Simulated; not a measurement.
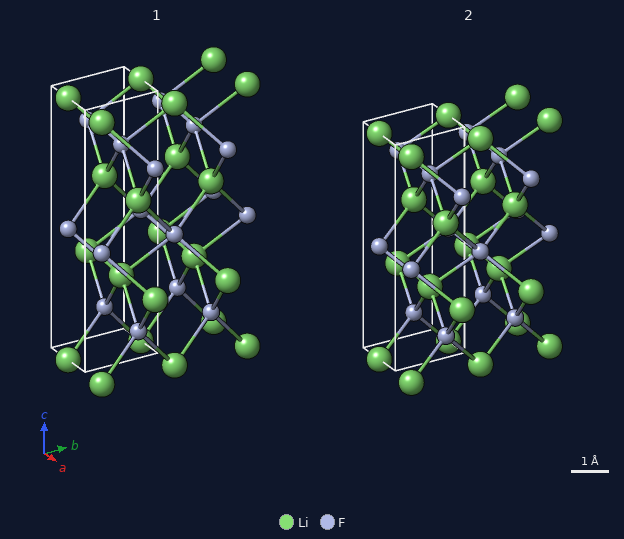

Two geometries of crystalline LiF (a generated structure, set up in P6_422) (coarse preliminary run), drawn at one scale. One is the start of a relaxation, the other its converged end. Style: ball-and-stick. Shown: the cell of the calculation, repeated 2 × 2 × 1 with one cell outlined, slightly off an axis.

Theory: DFT PBE, scalar-relativistic, plane waves, PAW. Set-up: plane-wave cutoff 420 eV; k-point mesh 6 × 6 × 4; occupations gaussian; smearing width 0.1 eV; no spin polarisation; cell and atoms relaxed; force threshold 0.04 eV/Å; at most 70 steps.

**Which one is relaxed?**

Structure 1 is the relaxed one. The energy falls by 168 meV per atom in 5 accepted moves (7 points after the start). All forces vanish by symmetry, so only the cell relaxes. Pressure: 27.26 GPa at the start and 0.16 GPa at the end. At 2 points the geometry stayed and the basis and grid were re-selected for the new cell (energy shift of 27.9 meV per atom at most each time). No atom moves by more than 0.005 Å relative to the cell. Cell: a = b 2.817 → 2.964 Å (+5.2 %), c 6.332 → 7.344 Å (+16.0 %). Volume +28.4 %. Some distances before and after: Li–Li 2.538 → 2.862 Å, F–Li 1.760 → 1.922 Å. Bond angles that change, for instance: F–Li–F 106.3° → 100.9°, Li–F–Li 106.3° → 100.9°, Li–F–Li 92.3° → 96.2°. The space group stays P6_422 (No. 181).

Timing: the PBE cell relaxation behind this (6 atoms in its input) took 17 s (wall time) on one thread of Arm Neoverse V2, with a peak memory of 0.31 GiB. The command was `dft run input.yaml --threads 1 --pin off --max-ram 2560MiB --backend cpu --events-out ev --progress --plain --runs-dir out`. The host was shared with other jobs. The program was a development build.
